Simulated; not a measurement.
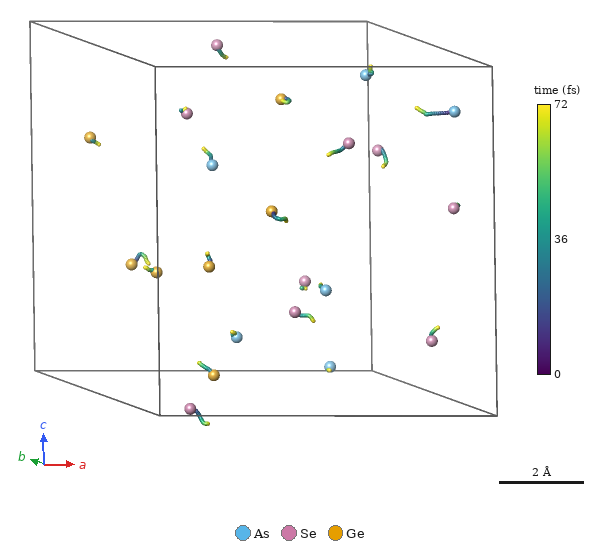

Molecular dynamics of an amorphous cell of composition Ge$_{7}$As$_{6}$Se$_{9}$ (22 atoms in the cell), 72 fs long. Dots mark each atom's position at evenly spaced times, coloured by time; spheres stand at the starting positions. Seen slightly off an axis in the simulation cell.

The calculation used DFT PBE+D3(BJ), scalar-relativistic, plane waves, PAW. Run with plane-wave cutoff 320 eV; k-point mesh 1 × 1 × 1; Fermi-Dirac smearing 0.164 eV; set temperature 1900 K; time step 3 fs.

Question: How do the atoms move?

Answer: In the second half of the run the atoms are, in the root-mean-square, this far from where they began (common drift taken out): As 0.48 Å, Se 0.33 Å, Ge 0.32 Å. The run lasts only 72 fs, too short to tell vibration from diffusion.

Limits of the set-up: the cutoff lies below the recommended one; the periodic images lie only 8.4 Å apart, so the values are limited by the cell's size.

The PBE+D3(BJ) dynamics run behind this (22 atoms in its input) needed 2.4 min of wall time on 2 threads of Arm Neoverse V1, with a peak memory of 0.78 GiB. The host was shared with other jobs. The program was a development build.
